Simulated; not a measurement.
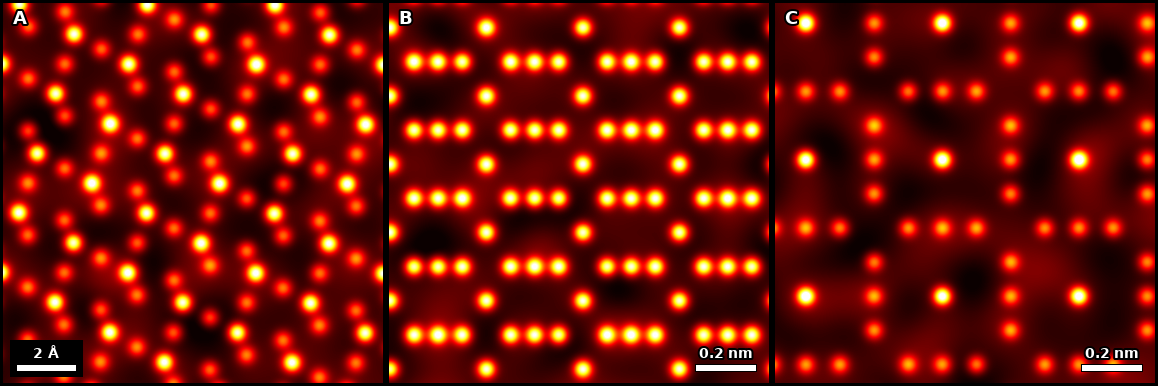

Three views of Cu (Pm-3n, No. 223) along different zone axes. Simulation: incoherent imaging, intensity Z^1.7 per atom, probe width 0.50 Å, thin sample. The probe carries 25 % of its weight in a tail 2.5 times as wide. The speckle of an amorphous layer was added. Atomic positions: the geometry relaxed with DFT, RPBE, plane waves (420 eV) with PAW, scalar-relativistic; the starting structure was generated, so it need not be a known form of this composition.

```cif
data_structure
_symmetry_space_group_name_H-M 'P 1'
_symmetry_Int_Tables_number 1
_cell_length_a 4.6708
_cell_length_b 4.6708
_cell_length_c 4.6708
_cell_angle_alpha 90.000
_cell_angle_beta 90.000
_cell_angle_gamma 90.000
_cell_volume 101.90
loop_
_atom_site_label
_atom_site_type_symbol
_atom_site_fract_x
_atom_site_fract_y
_atom_site_fract_z
_atom_site_occupancy
Cu1 Cu 0.00000 0.00000 0.00000 1
Cu2 Cu 0.50000 0.50000 0.50000 1
Cu3 Cu 0.25000 0.00000 0.50000 1
Cu4 Cu 0.75000 0.00000 0.50000 1
Cu5 Cu 0.50000 0.25000 0.00000 1
Cu6 Cu 0.50000 0.75000 0.00000 1
Cu7 Cu 0.00000 0.50000 0.25000 1
Cu8 Cu 0.00000 0.50000 0.75000 1
```

> Match the panels to the zone axes [001], [110] and [211].

A is [211]: projected cell 2.70 × 3.30 Å, 90°, plane group p2mg. B is [110]: projected cell 2.34 × 3.30 Å, 90°, plane group p2mm. C is [001]: projected cell 4.67 × 4.67 Å, 90°, plane group p4mm.

The RPBE relaxation behind this (8 atoms in its input) took 21 s of wall time on 4 threads of Arm Neoverse V1, with a peak memory of 0.57 GiB. The command was `dft run input.yaml --threads 4 --pin off --max-ram 8192MiB --backend cpu --events-out ev --progress --plain --runs-dir out`. The host was shared, and the program was a development build.
